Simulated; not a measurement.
## Geometry relaxation of InP (part 1 of 2)

The run: geometry relaxation of InP (2 atoms in the cell). Method and program: DFT, PBE, PAW with the program's default frozen-core files, scalar-relativistic, no spin polarisation.

The structure was built on a prototype by a generator; it need not be a known phase. It belongs to a series of runs on one base structure; here: cell relaxed at zero pressure. Figures and captions count atoms from 1; the log counts them from 0 in places.

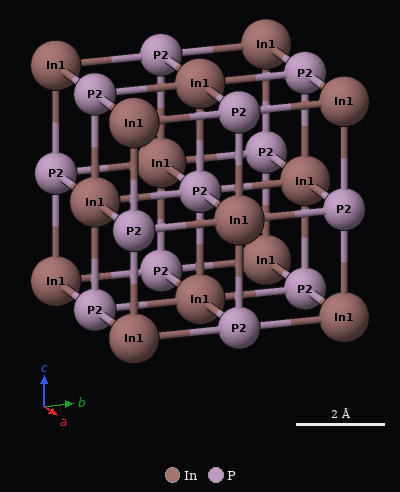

**Figure 1.** The starting structure (ball-and-stick view of the cell 4 times as large as that of the calculation, set on its symmetry axes, seen slightly off an axis; atoms are numbered from 1 in the order of the input).

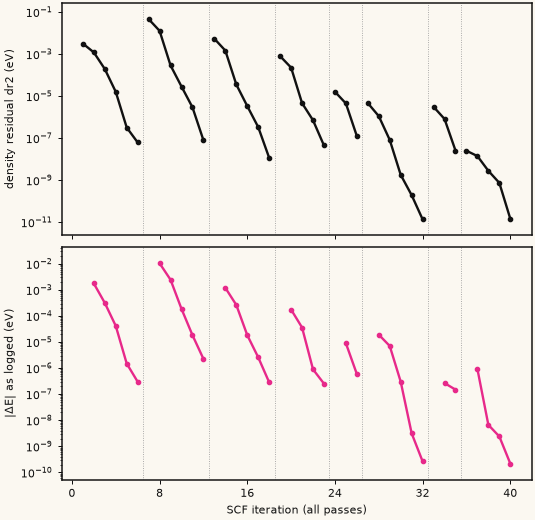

**Figure 2.** Convergence of the self-consistent field: density residual dr2 and size of the energy change against the SCF iteration. The dotted lines part the SCF passes of the relaxation: geometry steps, rejected trials and re-solves on a re-selected basis. The 8 passes take 3 to 6 iterations each, 40 in all.

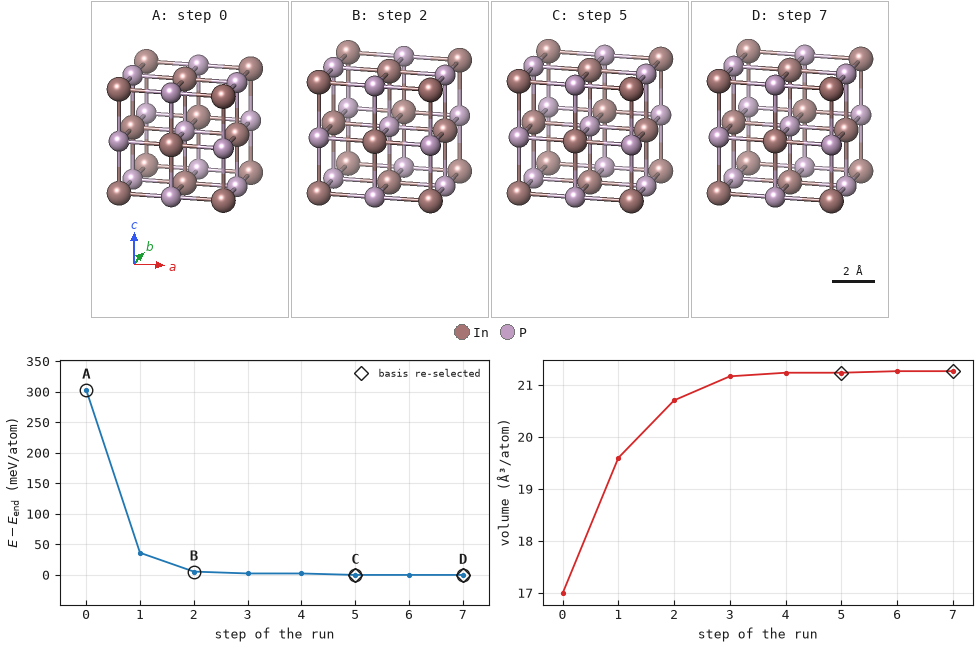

**Figure 3.** Frames of the relaxation (ball-and-stick view of the cell 4 times as large as that of the calculation, set on its symmetry axes, seen slightly off an axis) above the curves, on which the letters mark them (the first geometry is step 0 here and step 1 in the log).

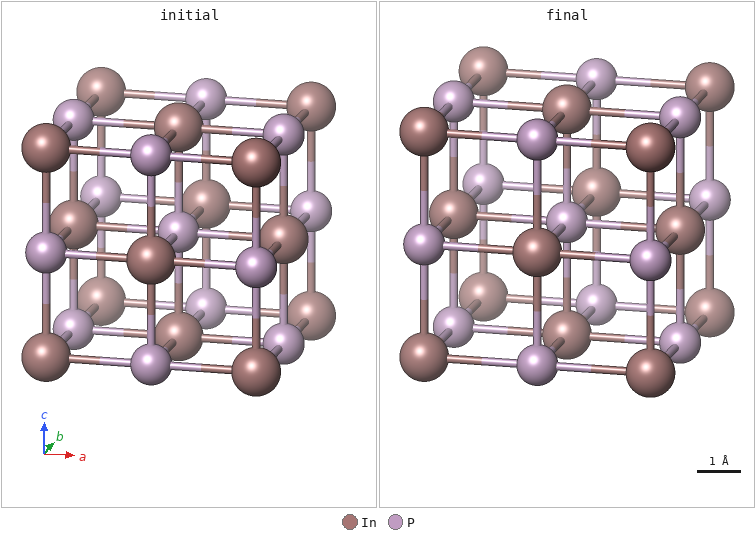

**Figure 4.** Before (left) and after (right) the relaxation, at one scale (ball-and-stick view of the cell 4 times as large as that of the calculation, set on its symmetry axes, seen slightly off an axis). The energy falls by 304 meV per atom in 5 geometry steps. All forces vanish by symmetry, so only the cell relaxes. The pressure goes from 28.17 to 0.00 GPa. 1 further SCF at an unchanged geometry re-selected the plane-wave basis for the new cell. The atoms keep their places relative to the cell (all moves are under 0.005 Å). The volume changes by +25.2 %, with a = b = c 5.142 → 5.541 Å (+7.8 %). Among the contacts that change: In1–P2 2.571 → 2.771 Å. The space group stays Fm-3m (No. 225). The energy change given includes the shifts at the re-selections in mid-walk, which come without any move. A last SCF at the same geometry on a re-selected plane-wave basis shifts the energy by next to nothing (0.0 meV per atom). (Atoms are counted from 1 in the order of the input.)

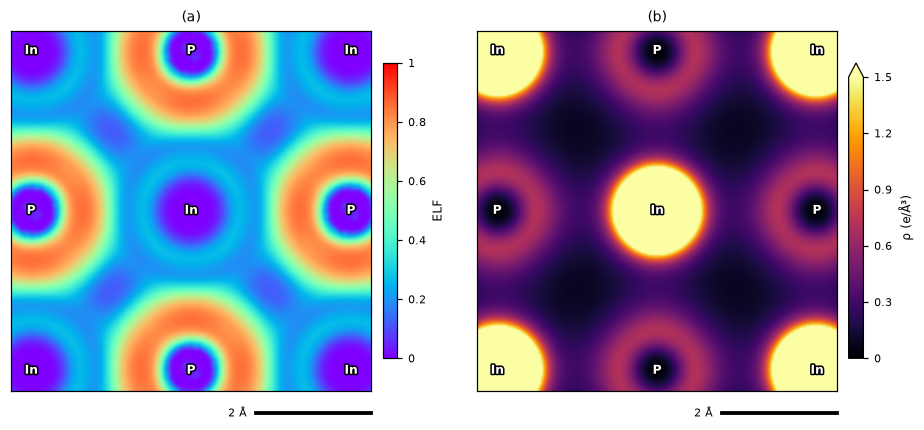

**Figure 5.** (a) ELF; (b) valence pseudo-density on the (001) plane of the conventional cell. Atoms in the plane: In and P. In–P (2.77 Å): the density is about 0.29 e/Å³ at the midpoint; the ELF peaks at about 0.85 in the valence shell of P, 0.9 Å from its nucleus, and drops to about 0.20 between the two atoms. Away from the nuclei the density in this plane falls to 0.09 e/Å³ at its lowest. The fields are those of the smooth PAW valence density.

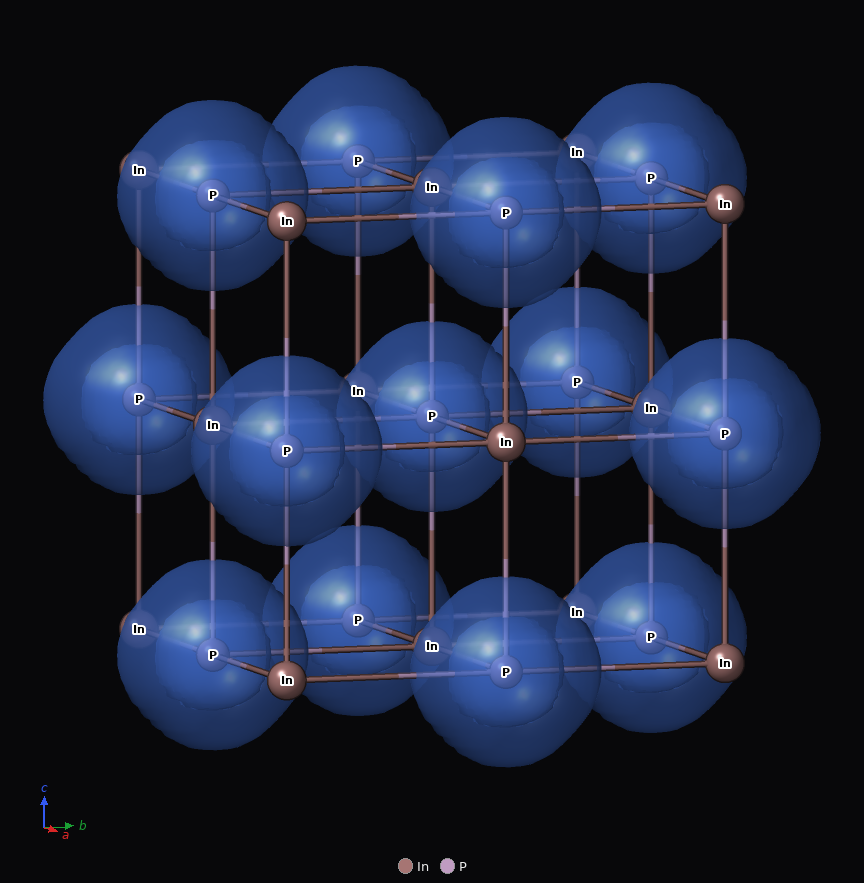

**Figure 6.** Isosurface of the electron localisation function at 0.75 (blue), seen slightly off an axis. Core shells and regions of very low density are left out. Sticks mark near contacts. The outline is the cell set on symmetry axes. Values along some short contacts: In–P (2.77 Å): the ELF peaks at about 0.85 in the valence shell of P, 0.9 Å from its nucleus, and drops to about 0.20 between the two atoms.

The input that produced these results follows, with the program's output.

Input
```yaml
crystal:
  lattice:
    - [0.0, 2.5708039839, 2.5708039839]
    - [2.5708039839, 0.0, 2.5708039839]
    - [2.5708039839, 2.5708039839, 0.0]
  atoms:
    - { symbol: In, position: [0.0, 0.0, 0.0] }
    - { symbol: P, position: [0.5, 0.5, 0.5] }
kpoints:
  mp_grid: { grid: [13, 13, 13] }
scf:
  occupations: { method: fermi_dirac, width: 0.1 }
hamiltonian:
  xc: pbe
  pseudopotentials: { kind: paw }
output:
  forces: true
  stress: true
  write_density: true
  write_potential: true
  elf: true
  volumetric_format: npy
relax:
  f_tol: 0.005
  max_steps: 40
  cell: {}
```

Run as:
```bash
dft run input.yaml --threads 1 --pin off --max-ram 3584MiB --backend cpu --events-out ev --progress --plain --runs-dir out
```

The program's output
```
Engine: dft, x86_64-unknown-linux-gnu
Pseudopotentials: kind: paw
Pseudopotential: In, paw, valence charge 13, recommended cutoff 420 eV (normal), In.paw
Pseudopotential: P, paw, valence charge 5, recommended cutoff 420 eV (normal), P.paw
Functional definition: PBE
  parameter kappa = 0.804
  parameter beta = 0.06672455060314922
  exchange = pbe_x(kappa = kappa, mu = beta*pi^2/3)
  correlation = pbe_c(beta = beta)
Crystal: 2 atoms, lattice volume = 33.981 Å³
Basis set: ecut = 420 eV, 645 PW (Γ), exchange–correlation on 50×50×50 points (8 copies of the dense FFT grid, shifted against one another)
Bands: 13, of which v1, the nominal top of the filled ones, is band 9 counted from 1 (8 counted from 0)
Symmetry: 48 space group operations
Space group: Fm-3m (ITA 225), of the structure as read, at distance tolerance 3.2e-5 Å
k-points: 84 of 2197
Non-local potential: In, projectors of the file, l = 0: 2, l = 1: 2, l = 2: 2, l = 3: 2
Non-local potential: P, projectors of the file, l = 0: 2, l = 1: 2, l = 2: 2
PAW form: soft (Blöchl's): semilocal exchange-correlation on the pseudo side does not see the compensation charge
PAW one-centre angular grid: In, 590 points (default); XC on 64 Gauss nodes
PAW one-centre angular grid: P, 110 points (default); XC on 64 Gauss nodes
Initial density: superposition of atomic densities (neutral atoms: chi_scale 0, normalization atom), corrected by the library's trained network
Initial wavefunctions: pseudopotential atomic-orbital guess
Functional: x = pbe(κ = 0.804, μ = 0.2195149727645171), c = pbe(β = 0.06672455060314922)
SCF iter   1: F=—  HF=-6352.929920 eV  |F-HF|=—  |Δ(HF+E_count)|=         —  Δρ=2.34e-3  dr2=3.16e-3  ethr=1.77e-3  ⟨swp⟩=6.2  Hψ=7158  notcnv=0
preconditioner: auto → Kerker (q_TF=auto, 2.454 Å⁻¹)  [metal: Δε(μ)=0.018 eV  Ē_g=15.861 eV  σ=0.100 eV  W_gap=0.05  n_scr=14 (ndim 8)  ℏωp=27.0 eV  f_vac=0.000  D(μ)=0.73/eV (n_scr^D=0)]
SCF iter   2: F=—  HF=-6352.928160 eV  |F-HF|=—  |Δ(HF+E_count)|=   1.76e-3  Δρ=1.83e-3  dr2=1.21e-3  ethr=1.76e-5  ⟨swp⟩=2.3  Hψ=2271  notcnv=0
SCF iter   3: F=—  HF=-6352.927843 eV  |F-HF|=—  |Δ(HF+E_count)|=   3.17e-4  Δρ=6.28e-4  dr2=1.96e-4  ethr=6.72e-6  ⟨swp⟩=2.0  Hψ=1854  notcnv=0
SCF iter   4: F=—  HF=-6352.927801 eV  |F-HF|=—  |Δ(HF+E_count)|=   4.17e-5  Δρ=2.86e-4  dr2=1.61e-5  ethr=1.09e-6  ⟨swp⟩=2.7  Hψ=1782  notcnv=0
SCF iter   5: F=—  HF=-6352.927800 eV  |F-HF|=—  |Δ(HF+E_count)|=   1.50e-6  Δρ=3.31e-5  dr2=3.22e-7  ethr=8.96e-8  ⟨swp⟩=2.3  Hψ=1763  notcnv=0
SCF iter   6: F=-6352.927800 eV  HF=-6352.927800 eV  |F-HF|=4.32e-8  |Δ(HF+E_count)|=   3.00e-7  Δρ=1.64e-5  dr2=6.28e-8  ethr=5.56e-10  ⟨swp⟩=8.8  Hψ=6520  notcnv=0
SCF 1 converged in 6 iterations: F = -6352.927800 eV  dr2 = 6.28e-8
  greatest PAW one-centre occupation: 0.981 electrons in one spin orbital (limit 2), on the In atom at site 0 (counted from 0), in its partial waves of l = 2
relax step   1: F+E_penalty+E_count = -6352.92780000 eV  Δ(F+E_penalty+E_count) = +0.000e0 eV  max|allowed force component| = 1.315e-30 eV/Å  Δτ_max = 0.0000 Å  P = +28.174 GPa  Ω = 33.981 Å³  (6 SCF iters, dr2 threshold 1.00e-7 eV, accepted)
Crystal: 2 atoms, lattice volume = 39.197 Å³
Basis set: ecut = 420 eV, 749 PW (Γ), exchange–correlation on 50×50×50 points (8 copies of the dense FFT grid, shifted against one another)
Initial density: handed on by an earlier stage of this run
Initial wavefunctions: those handed on with the density
iter 1 solved again at ethr=2.57e-4 eV; its pass at ethr=3.10e-3 eV (dr2=4.62e-2 eV) is discarded
SCF iter   1: F=—  HF=-6353.474924 eV  |F-HF|=—  |Δ(HF+E_count)|=         —  Δρ=8.05e-3  dr2=4.64e-2  ethr=2.57e-4  ⟨swp⟩=1.2  Hψ=9013  notcnv=0
preconditioner: auto → Kerker (q_TF=auto, 2.396 Å⁻¹)  [metal: Δε(μ)=0.086 eV  Ē_g=15.217 eV  σ=0.100 eV  W_gap=0.21  n_scr=14 (ndim 8)  ℏωp=25.2 eV  f_vac=0.000  D(μ)=0.96/eV (n_scr^D=8)]
SCF iter   2: F=—  HF=-6353.464395 eV  |F-HF|=—  |Δ(HF+E_count)|=   1.05e-2  Δρ=4.38e-3  dr2=1.28e-2  ethr=2.57e-4  ⟨swp⟩=1.3  Hψ=1116  notcnv=0
SCF iter   3: F=—  HF=-6353.461948 eV  |F-HF|=—  |Δ(HF+E_count)|=   2.45e-3  Δρ=8.86e-4  dr2=2.89e-4  ethr=7.12e-5  ⟨swp⟩=2.0  Hψ=1412  notcnv=0
SCF iter   4: F=—  HF=-6353.462135 eV  |F-HF|=—  |Δ(HF+E_count)|=   1.87e-4  Δρ=2.53e-4  dr2=2.87e-5  ethr=1.61e-6  ⟨swp⟩=2.4  Hψ=1699  notcnv=0
SCF iter   5: F=—  HF=-6353.462154 eV  |F-HF|=—  |Δ(HF+E_count)|=   1.84e-5  Δρ=7.44e-5  dr2=2.95e-6  ethr=1.59e-7  ⟨swp⟩=2.8  Hψ=1938  notcnv=0
SCF iter   6: F=-6353.462156 eV  HF=-6353.462156 eV  |F-HF|=1.59e-9  |Δ(HF+E_count)|=   2.27e-6  Δρ=1.52e-5  dr2=8.06e-8  ethr=1.11e-9  ⟨swp⟩=8.2  Hψ=7405  notcnv=0
SCF 2 converged in 6 iterations: F = -6353.462156 eV  dr2 = 8.06e-8
  greatest PAW one-centre occupation: 0.982 electrons in one spin orbital (limit 2), on the In atom at site 0 (counted from 0), in its partial waves of l = 2
relax step   2: F+E_penalty+E_count = -6353.46215611 eV  Δ(F+E_penalty+E_count) = -5.344e-1 eV  max|allowed force component| = 7.889e-31 eV/Å  Δτ_max = 0.0000 Å  P = +7.285 GPa  Ω = 39.197 Å³  energy of the carried Pulay correction = -2.292e-3 eV  (6 SCF iters, dr2 threshold 2.00e-7 eV, accepted)
Crystal: 2 atoms, lattice volume = 41.410 Å³
Basis set: ecut = 420 eV, 869 PW (Γ), exchange–correlation on 50×50×50 points (8 copies of the dense FFT grid, shifted against one another)
iter 1 solved again at ethr=3.05e-5 eV; its pass at ethr=3.10e-3 eV (dr2=5.50e-3 eV) is discarded
SCF iter   1: F=—  HF=-6353.525286 eV  |F-HF|=—  |Δ(HF+E_count)|=         —  Δρ=2.67e-3  dr2=5.38e-3  ethr=3.05e-5  ⟨swp⟩=2.0  Hψ=8135  notcnv=0
preconditioner: auto → Kerker (q_TF=auto, 2.375 Å⁻¹)  [metal: Δε(μ)=0.073 eV  Ē_g=14.892 eV  σ=0.100 eV  W_gap=0.18  n_scr=14 (ndim 8)  ℏωp=24.5 eV  f_vac=0.000  D(μ)=1.02/eV (n_scr^D=8)]
SCF iter   2: F=—  HF=-6353.524085 eV  |F-HF|=—  |Δ(HF+E_count)|=   1.20e-3  Δρ=1.45e-3  dr2=1.47e-3  ethr=2.99e-5  ⟨swp⟩=1.1  Hψ=1100  notcnv=0
SCF iter   3: F=—  HF=-6353.523819 eV  |F-HF|=—  |Δ(HF+E_count)|=   2.65e-4  Δρ=2.99e-4  dr2=3.59e-5  ethr=8.18e-6  ⟨swp⟩=2.0  Hψ=1388  notcnv=0
SCF iter   4: F=—  HF=-6353.523838 eV  |F-HF|=—  |Δ(HF+E_count)|=   1.84e-5  Δρ=8.26e-5  dr2=3.37e-6  ethr=1.99e-7  ⟨swp⟩=2.1  Hψ=1510  notcnv=0
SCF iter   5: F=—  HF=-6353.523841 eV  |F-HF|=—  |Δ(HF+E_count)|=   2.60e-6  Δρ=2.44e-5  dr2=3.37e-7  ethr=1.87e-8  ⟨swp⟩=3.0  Hψ=1954  notcnv=0
SCF iter   6: F=-6353.523841 eV  HF=-6353.523841 eV  |F-HF|=1.44e-9  |Δ(HF+E_count)|=   2.85e-7  Δρ=5.46e-6  dr2=1.16e-8  ethr=1.11e-9  ⟨swp⟩=9.0  Hψ=6439  notcnv=0
SCF 3 converged in 6 iterations: F = -6353.523841 eV  dr2 = 1.16e-8
relax step   3: F+E_penalty+E_count = -6353.52384080 eV  Δ(F+E_penalty+E_count) = -6.168e-2 eV  max|allowed force component| = 8.464e-31 eV/Å  Δτ_max = 0.0000 Å  P = +2.032 GPa  Ω = 41.410 Å³  energy of the carried Pulay correction = -3.170e-3 eV  (6 SCF iters, dr2 threshold 2.00e-7 eV, accepted)
Crystal: 2 atoms, lattice volume = 42.334 Å³
iter 1 solved again at ethr=4.18e-6 eV; its pass at ethr=3.10e-3 eV (dr2=7.52e-4 eV) is discarded
SCF iter   1: F=—  HF=-6353.530186 eV  |F-HF|=—  |Δ(HF+E_count)|=         —  Δρ=1.02e-3  dr2=7.97e-4  ethr=4.18e-6  ⟨swp⟩=2.5  Hψ=7725  notcnv=0
preconditioner: auto → Kerker (q_TF=auto, 2.366 Å⁻¹)  [metal: Δε(μ)=0.070 eV  Ē_g=14.774 eV  σ=0.100 eV  W_gap=0.17  n_scr=14 (ndim 8)  ℏωp=24.2 eV  f_vac=0.000  D(μ)=1.04/eV (n_scr^D=8)]
SCF iter   2: F=—  HF=-6353.530009 eV  |F-HF|=—  |Δ(HF+E_count)|=   1.76e-4  Δρ=5.60e-4  dr2=2.28e-4  ethr=4.18e-6  ⟨swp⟩=1.1  Hψ=1100  notcnv=0
SCF iter   3: F=—  HF=-6353.529973 eV  |F-HF|=—  |Δ(HF+E_count)|=   3.61e-5  Δρ=1.17e-4  dr2=4.66e-6  ethr=1.27e-6  ⟨swp⟩=2.0  Hψ=1412  notcnv=0
SCF iter   4: F=—  HF=-6353.529972 eV  |F-HF|=—  |Δ(HF+E_count)|=   8.96e-7  Δρ=3.22e-5  dr2=7.13e-7  ethr=2.59e-8  ⟨swp⟩=2.1  Hψ=1479  notcnv=0
SCF iter   5: F=-6353.529972 eV  HF=-6353.529972 eV  |F-HF|=1.04e-8  |Δ(HF+E_count)|=   2.54e-7  Δρ=8.68e-6  dr2=4.50e-8  ethr=1.11e-9  ⟨swp⟩=9.5  Hψ=6816  notcnv=0
SCF 4 converged in 5 iterations: F = -6353.529972 eV  dr2 = 4.50e-8
  Residual-converged pass: ⟨swp⟩=1.0  Hψ=1430  notcnv=0  max |occ|·‖R‖ = 7.0e-9 eV (tolerance 1.0e-8 eV)  dr2=4.50e-8  dr2_onsite=1.42e-9  max |Δocc| = 2.7e-10
relax step   4: F+E_penalty+E_count = -6353.52997242 eV  Δ(F+E_penalty+E_count) = -6.132e-3 eV  max|allowed force component| = 4.207e-30 eV/Å  Δτ_max = 0.0000 Å  P = +0.252 GPa  Ω = 42.334 Å³  energy of the carried Pulay correction = -3.521e-3 eV  (5 SCF iters, dr2 threshold 2.00e-7 eV, accepted)
Crystal: 2 atoms, lattice volume = 42.472 Å³
iter 1 solved again at ethr=8.28e-8 eV; its pass at ethr=3.10e-3 eV (dr2=1.49e-5 eV) is discarded
```

Time and hardware: the run behind this (2 atoms in its input) took 13 s (wall time) on one thread of Intel Xeon Platinum 8488C (Sapphire Rapids), with a peak memory of 0.41 GiB. The host was shared, so the time is rough. The program was a development build.
